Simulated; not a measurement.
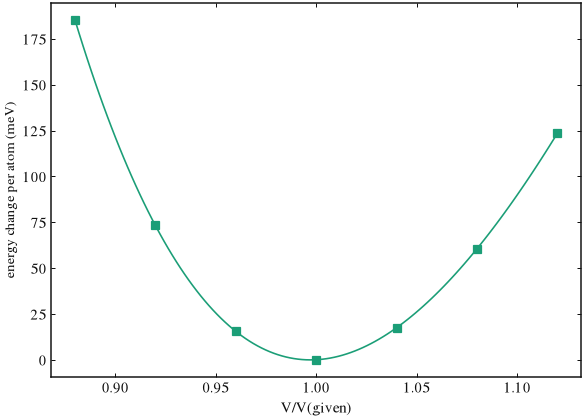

The picture above shows the energy change per atom against V/V(given) for Rh, space group P6/mmm (No. 191).

The given structure:
```xyz
3
Lattice="4.3582 0.0000 0.0000 -2.1791 3.7743 0.0000 0.0000 0.0000 2.6754" Properties=species:S:1:pos:R:3 pbc="T T T"
Rh    4.3582    0.0000    0.0000
Rh    0.0000    2.5162    1.3377
Rh    2.1791    1.2581    1.3377
```

How it was computed, with an electronic-structure code: plane-wave DFT, scalar-relativistic PAW made under PBE with cores redone for the functional, no dispersion; the given relaxed cell is scaled uniformly, energy at zero smearing counts from the unscaled cell, pressure at the given Fermi-Dirac smearing is positive in compression. Level: revPBE, no spin polarisation.

- wave cutoff: 420 eV
- smearing width: 0.1 eV
- k mesh: 10×10×13

V(given) is 14.67 Å³/atom.

This calculation gives: equilibrium volume 14.63 Å³/atom and bulk modulus 227 GPa.

Now the level changes from revPBE to LDA, each curve being scaled from that level's own relaxed cell. The second calculation uses k mesh 10×10×14. What happens?

The equilibrium volume falls from 14.63 to 13.57 Å³/atom (−7.2 %) and the bulk modulus rises from 227 to 297 GPa (+31 %). As usual, the local density approximation binds more tightly than this gradient-corrected functional.

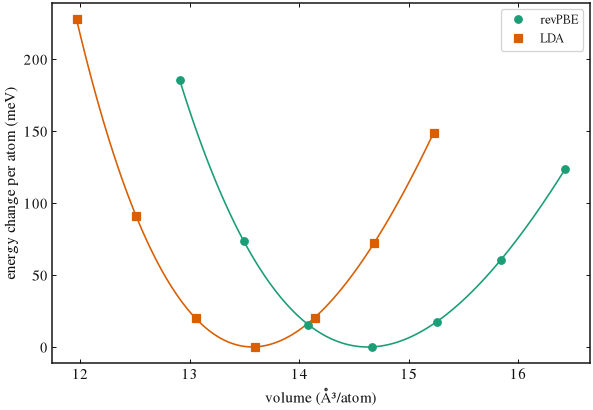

The two results together.

V0 and the bulk modulus come from third-order Birch–Murnaghan fits.

Cost: 14 timed runs behind this (inputs of 3 atoms) took 1.3 to 7.4 s of wall time each (median 2.7 s), on 2 threads of AMD EPYC 7R43 (Zen 3) or Intel Xeon 6975P-C (Granite Rapids). The hosts were shared, and the program was a development build.
